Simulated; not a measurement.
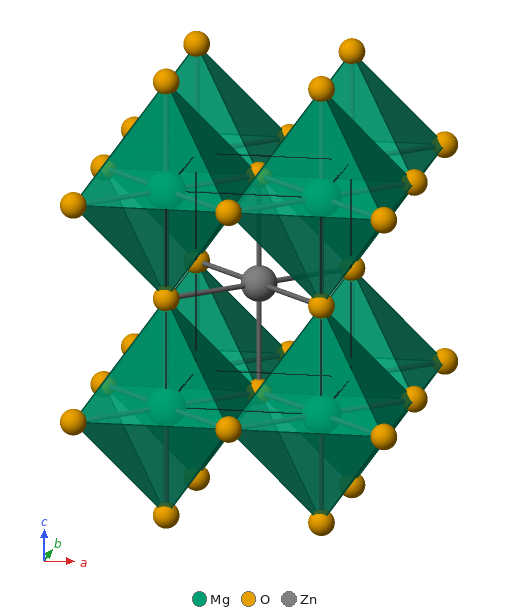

Polyhedral representation of a periodic structure, projected slightly off an axis. One conventional unit cell is framed, with atoms on its boundary repeated. Some neighbours outside the box are added.

MgZnO₂, space group P4/mmm (No. 123), a = 2.999 Å, b = 2.999 Å, c = 4.234 Å, α = 90.00°, β = 90.00°, γ = 90.00°. It derives from a structure type filled with these elements by a generator (whether the compound takes this form wasn't checked). Earlier steps of the study may have refined or changed the cell and positions. It went into a calculation with the program.

This one geometry was computed with an electronic-structure code (DFT, plane waves, PAW) at four levels of theory: PBE, PBE0, r2SCAN and HSE06. It was relaxed beforehand with r2SCAN.

### Which level gives the highest pressure at this volume, and what does that say about its equilibrium volume?

Highest: PBE (6.7 GPa), which points to the largest equilibrium volume. Lowest, with the smallest volume: PBE0 (0.2 GPa), r2SCAN (0.0 GPa) and HSE06 (0.2 GPa). Levels within 0.5 GPa of each other can't be told apart.

### How does the band gap change with the level of theory?

PBE: a gap of 1.66 eV, indirect; r2SCAN: a gap of 2.34 eV, indirect; HSE06: a gap of 3.50 eV, indirect; PBE0: a gap of 4.21 eV, indirect.

### Collect the results in a table.

| level | cutoff (eV) | k-mesh of the run's cell | gap (eV) | pressure (GPa) |
| --- | --- | --- | --- | --- |
| PBE | 420 | 8×8×6 | 1.66 | 6.7 |
| PBE0 | 420 | 6×6×4 | 4.21 | 0.2 |
| r2SCAN | 500 | 8×8×6 | 2.34 | 0.0 |
| HSE06 | 420 | 6×6×4 | 3.50 | 0.2 |

Gaps are taken on the k-mesh or band path of each run.

Wall times with 4 atoms in the input: PBE band structure, 3.3 s; r2SCAN single point, 6 s; HSE06 single point, 52 s; PBE0 single point, 55 s. They ran on 2 threads of Arm Neoverse V1. Launch command: `dft run input.yaml --threads 2 --pin off --max-ram 2211MiB --backend cpu --events-out ev --progress --plain --runs-dir out`. This isn't a like-for-like benchmark. The hosts were shared, and the program was a development build.
